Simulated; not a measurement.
C (Fd-3m, No. 227): a calculation's starting geometry; the starting structure was generated, so it need not be a known form of this composition.

```xyz
8
Lattice="3.5538 0.0000 0.0000 0.0000 3.5538 0.0000 0.0000 0.0000 3.5538" Properties=species:S:1:pos:R:3 pbc="T T T"
C     0.0000    1.7769    1.7769
C     0.8884    0.8884    0.8884
C     0.0000    0.0000    0.0000
C     0.8884    2.6653    2.6653
C     1.7769    1.7769    0.0000
C     2.6653    0.8884    2.6653
C     1.7769    0.0000    1.7769
C     2.6653    2.6653    0.8884
```

Q: What will a dark-field STEM-like image along [111] show? Simulated incoherent Z contrast: every atom adds Z^1.7 spread by a probe of 0.74 Å full width; channelling and multiple scattering are left out. The display is stretched by a gamma of 0.65; percentages refer to the linear signal. Shot noise was added.

A: The columns repeat on a hexagonal net with a repeat of 1.45 Å (plane group p6mm). All columns are alike (C). The shortest distance between visible columns is 1.45 Å in projection. Along the beam the structure repeats every 6.16 Å (by the cell; the image doesn't show it).

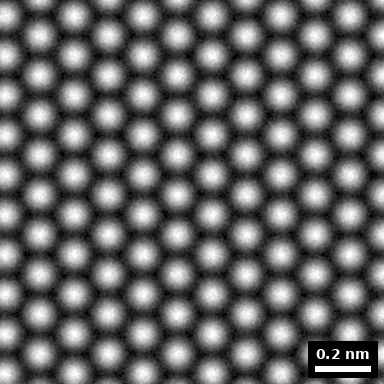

The simulated image.

The run behind this (2 atoms in its input) took 10 s on 2 threads of Intel Xeon 6975P-C (Granite Rapids). The host was shared, so the time is rough. The program was a development build.
